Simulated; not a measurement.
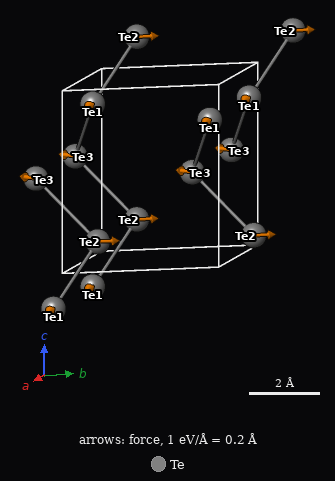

Starting geometry of crystalline Te (built on the trigonal type) (coarse preliminary run) with the computed forces as orange arrows. Style: ball-and-stick. Shown: the cell of the calculation, slightly off an axis.

The calculation used DFT PBE, scalar-relativistic, plane waves, PAW. (plane-wave cutoff 600 eV; k-point mesh 6 × 6 × 4; occupations gaussian; smearing width 0.05 eV; no spin polarisation; cell and atoms relaxed; force threshold 0.03 eV/Å; at most 60 steps)

What follows when this structure is relaxed?

Answer. It isn't relaxed: the largest force vector, on Te atoms, is 3.50 eV/Å. The atoms end up moving mostly along the starting forces (cosine between the two patterns 1.00). The energy falls by 378 meV per atom in 5 accepted moves (6 points after the start). The largest force component goes from 3.5 to 0.011 eV/Å. Pressure: 13.94 GPa at the start and 0.01 GPa at the end. The SCF was repeated once at an unchanged geometry on a basis and grid sized afresh for the cell, which shifted the energy by less than 0.05 meV per atom at most. The largest moves relative to the cell, 0.19 Å, are those of Te1, Te2 and Te3. Te3 goes along [−1 −1 0]. The drawn cell changes as follows: a = b 4.699 → 4.527 Å (−3.6 %), c 5.331 → 5.962 Å (+11.8 %); the volume changes by +3.8 %. Among the contacts that change: Te1–Te2 2.554 → 2.884 Å. The space group stays P3_121 (No. 152). Cost: 15 s on 4 threads of Arm Neoverse V2, on a shared host, peak memory 0.51 GiB.
